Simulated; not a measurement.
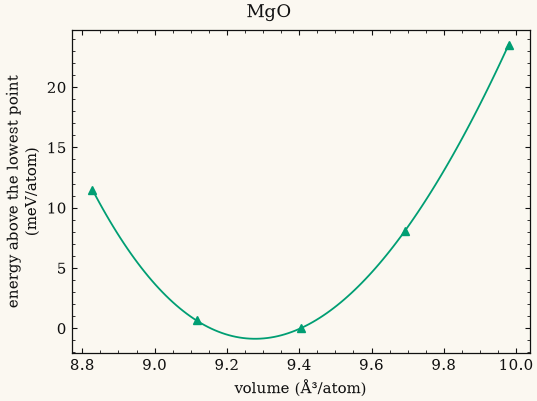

The figure shows the energy above the lowest point against volume for MgO, space group Fm-3m (No. 225) (one of a set of cubic test structures, which need not be the stable phase).

How it was computed, with a development build: equation of state of a cubic crystal from periodic Kohn-Sham density functional theory without spin, third-order Birch-Murnaghan fit to the free energies; pressure corrected for the finite basis. Level: HSE06.

- structure type: rock salt
- atoms in cell: 2
- space group number: 225
- lattice centring: face-centred primitive
- k mesh: 4×4×4
- occupation method: Fermi–Dirac
- occupation width: 0.05 eV
- wave cutoff: 930 eV
- datasets: hand-made PAW
- density tolerance: 1e-10 eV
- bands: 12
- density cutoff ratio: 5
- search for lower states: default
- exchange singularity: regularized

From this curve and the settings, what does the calculation give for the pressure at the same points?

The pressure falls from 9.2 GPa at volume 8.8280 Å³/atom to −10.5 GPa at 9.9795 Å³/atom, and changes sign near 9.28 Å³/atom.

| volume (Å³/atom) | pressure (GPa) |
| --- | --- |
| 8.8280 | 9.2 |
| 9.1159 | 3.0 |
| 9.4038 | −2.2 |
| 9.6917 | −6.7 |
| 9.9795 | −10.5 |

Limits of the calculation: modest k-mesh, values are not fully converged in k.
